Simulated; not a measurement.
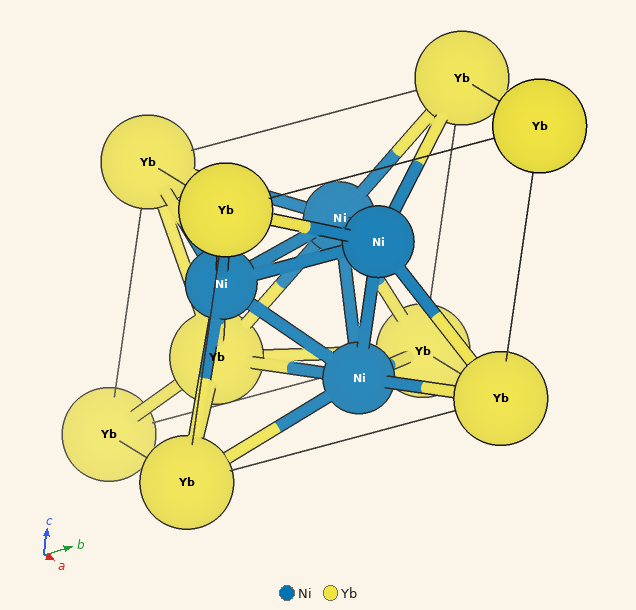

Drawn in the ball-and-stick manner and seen slightly off an axis. The lines enclose the simulation cell; boundary atoms appear with their images.

```yaml
crystal:
  lattice:
    - [0.00000, 3.62605, 3.62605]
    - [3.62605, 0.00000, 3.62605]
    - [3.62605, 3.62605, 0.00000]
  atoms:
    - { symbol: Ni, position: [0.62500, 0.62500, 0.62500] }
    - { symbol: Ni, position: [0.12500, 0.62500, 0.62500] }
    - { symbol: Ni, position: [0.62500, 0.62500, 0.12500] }
    - { symbol: Ni, position: [0.62500, 0.12500, 0.62500] }
    - { symbol: Yb, position: [0.00000, 0.00000, 0.00000] }
    - { symbol: Yb, position: [0.25000, 0.25000, 0.25000] }
```

Run with an electronic-structure code, DFT, PAW plane waves, r2SCAN and these settings: a cutoff energy of 500 eV, a 6×6×6 k-point grid, Fermi-Dirac smearing of 0.073 eV, no spin polarisation (a spin-restricted run, not always the ground state).

> Predict the Bader charges.

Yb +1.27 e; Ni -0.63 e.

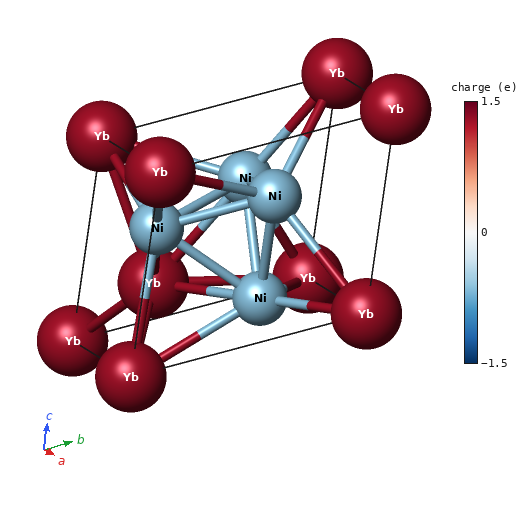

The atoms coloured by those charges.

This is a generated cell, made by putting these elements into a known structure type (the compound may or may not exist in this form), not relaxed. The program was used for an electronic-structure calculation on it.

At this level of theory the cell isn't at rest (stretched, at -8 GPa), so its distances can differ from those at equilibrium, the more so the softer the solid.

Timing: the run behind this (6 atoms in its input) needed 72 s of wall time on one thread (processor not recorded). The program was a development build.
